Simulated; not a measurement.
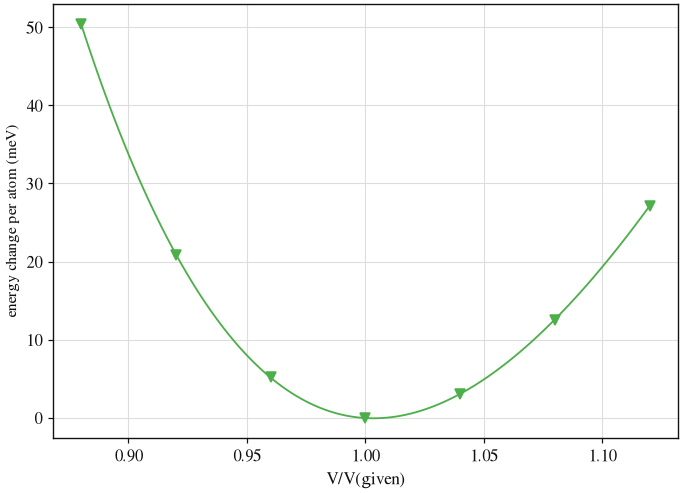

The picture above shows the energy change per atom against V/V(given).

Method: plane-wave DFT, scalar-relativistic PAW made under PBE with cores redone for the functional, no dispersion; the given relaxed cell is scaled uniformly, energy at zero smearing counts from the unscaled cell, pressure at the given Fermi-Dirac smearing is positive in compression. Level: RPBE, no spin polarisation.

For which of these solids was it computed?
A. In, P6/mmm (No. 191), 29.3 Å³/atom
B. Cr, Fd-3m (No. 227), 17.1 Å³/atom
C. Na, Pm-3m (No. 221), 42.5 Å³/atom

A, In: energy change per atom from 0.00 meV to 50.43 meV, V0 29.37 Å³/atom, B0 27.7 GPa. The others give: Cr, energy change per atom from 0.00 meV to 83.39 meV, V0 17.05 Å³/atom, B0 94.7 GPa; Na, energy change per atom from 0.00 meV to 12.04 meV, V0 42.29 Å³/atom, B0 5.57 GPa.

For Cr, limits of the calculation: held non-magnetic: a magnetic state may lie lower.

Run times: 21 timed runs behind this (RPBE equation of state) took 0.53 to 4.4 s of wall time each (median 1.3 s), on 2 threads (processor not recorded). The program was a development build.
